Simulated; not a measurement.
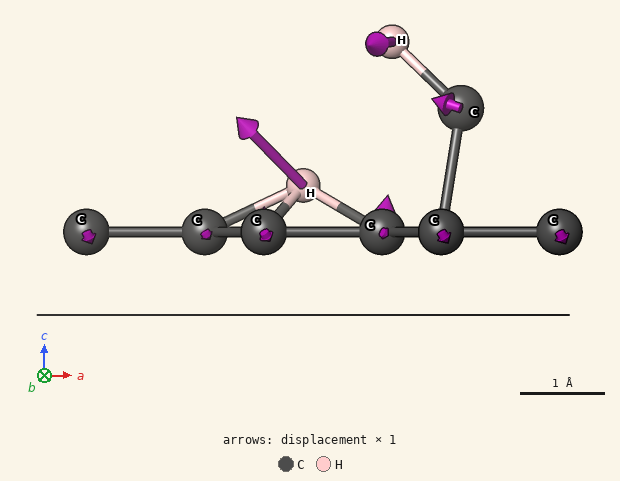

A relaxation of a slab of composition H$_{2}$C$_{19}$. The starting structure is drawn; purple arrows show the displacements, at their true length.

The picture is a ball-and-stick view of the cell of the calculation, outlined in the plane, without the vacuum (origin shifted), seen along the b axis.

It is CH2 on graphene monolayer, set down by a guess. The run was meant to prepare an end point of a later path (dissociation) calculation, from a guessed geometry; whether the relaxed structure still is that end point isn't judged here.

All numbers below come from an electronic-structure code, DFT PBEsol, scalar-relativistic, plane waves, PAW. (plane-wave cutoff 420 eV; k-point mesh 2 × 2 × 1; occupations gaussian; smearing width 0.02 eV; no spin polarisation; atoms relaxed in a fixed cell; force threshold 0.03 eV/Å; at most 60 steps)

> Which element moves most?

Hydrogen: up to 1.38 Å, against 0.48 Å for carbon.

> What did the optimiser do to the structure, and how much energy did it gain?

The atom that moves furthest relative to the structure's centre is an H atom (1.38 Å at 53° to the normal (+c side)). Largest moves by element: H 1.38 Å, C 0.48 Å. The cell doesn't change. Some distances before and after: C–H 1.375 → 2.057 Å, C–H 1.375 → 2.003 Å, C–C 1.949 → 2.479 Å, C–C 1.949 → 1.471 Å. New near contacts form: C–C (1.95 → 1.47 Å). Bond angles that change, for instance: C–C–H 149.5° → 97.1°, C–C–H 64.5° → 102.1°, C–C–H 64.5° → 99.4°. Over 11 accepted moves (12 points after the start) the energy falls by 5.207 eV per cell of the calculation. Largest force component: 4.4 eV/Å at the start, 0.02 eV/Å at the end. The line search rejected the trial step at point 9 of the run, counted from 0.

Limits of the set-up: the periodic images lie only 7.4 Å apart, so the values are limited by the cell's size.

The PBEsol relaxation behind this (21 atoms in its input) took 82 s (wall time) on one thread (processor not recorded). The command was `dft run input.yaml --threads 1 --pin off --max-ram 3072MiB --backend cpu --events-out ev --progress --plain --runs-dir out`. The program was a development build.
